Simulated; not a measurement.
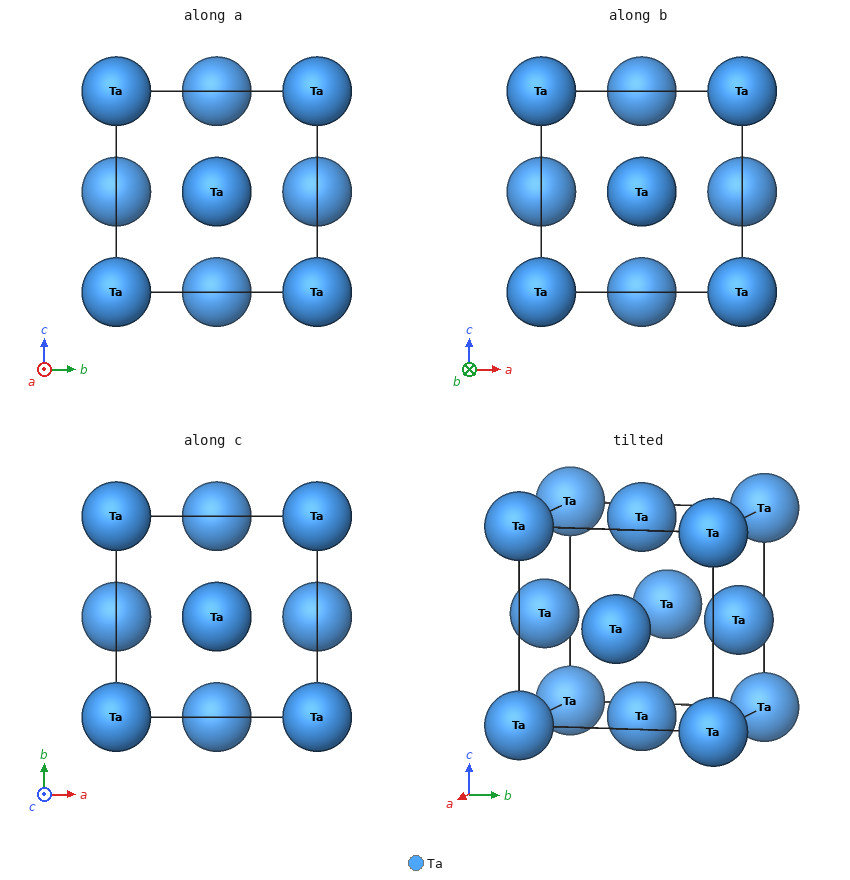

Spheres-only representation of a periodic structure, projected along the a axis, along the b axis, along the c axis and slightly off an axis. The edges of the conventional unit cell are marked.

Lattice parameters: a = 4.2003 Å, b = 4.2003 Å, c = 4.2003 Å, α = 90.000°, β = 90.000°, γ = 90.000°.

**Transcribe the picture into a CIF in P1 with every atom of the cell.**

```cif
data_structure
_symmetry_space_group_name_H-M 'P 1'
_symmetry_Int_Tables_number 1
_cell_length_a 4.2003
_cell_length_b 4.2003
_cell_length_c 4.2003
_cell_angle_alpha 90.000
_cell_angle_beta 90.000
_cell_angle_gamma 90.000
_cell_volume 74.10
loop_
_atom_site_label
_atom_site_type_symbol
_atom_site_fract_x
_atom_site_fract_y
_atom_site_fract_z
_atom_site_occupancy
Ta1 Ta 0.0000 0.0000 0.0000 1
Ta2 Ta 0.0000 0.5000 0.5000 1
Ta3 Ta 0.5000 0.0000 0.5000 1
Ta4 Ta 0.5000 0.5000 0.0000 1
```

Provenance: a structure type filled with this element by a generator (whether the element takes this form wasn't checked). The cell was then set to another volume. It was the input of a calculation with the program.

Run time: the r2SCAN single point behind this took 5.4 s (wall time) on 2 threads (processor not recorded). The program was a development build.
